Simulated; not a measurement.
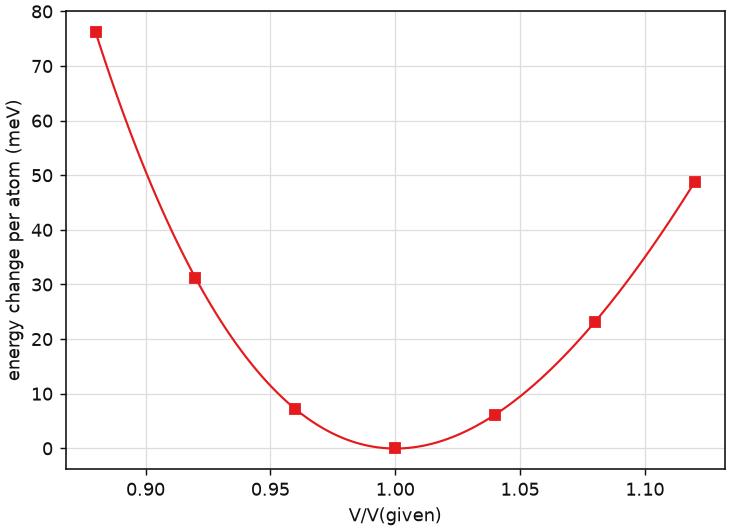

The figure shows the energy change per atom against V/V(given).

Calculation: plane-wave DFT, scalar-relativistic PAW made under PBE with cores redone for the functional, no dispersion; the given relaxed cell is scaled uniformly, energy at zero smearing counts from the unscaled cell, pressure at the given Fermi-Dirac smearing is positive in compression. Level: PBEsol, no spin polarisation.

### For which of these solids was it computed?
A. Be, Fm-3m (No. 225), 7.8 Å³/atom
B. Cr, Fm-3m (No. 225), 11.5 Å³/atom
C. Ge, P6_3/mmc (No. 194), 18.5 Å³/atom

C, Ge: energy change per atom from 0.00 meV to 76.22 meV, V0 18.47 Å³/atom, B0 72.6 GPa. The others give: Cr, energy change per atom from 0 meV to 160 meV, V0 11.45 Å³/atom, B0 259 GPa; Be, energy change per atom from 0.00 meV to 50.73 meV, V0 7.793 Å³/atom, B0 121 GPa.

For Cr, limits of the calculation: held non-magnetic: a magnetic state may lie lower.

Cost: 21 timed runs behind this (PBEsol equation of state) took 1.3 to 12 s of wall time each (median 2.4 s), on 2 threads (processor not recorded). The program was a development build.
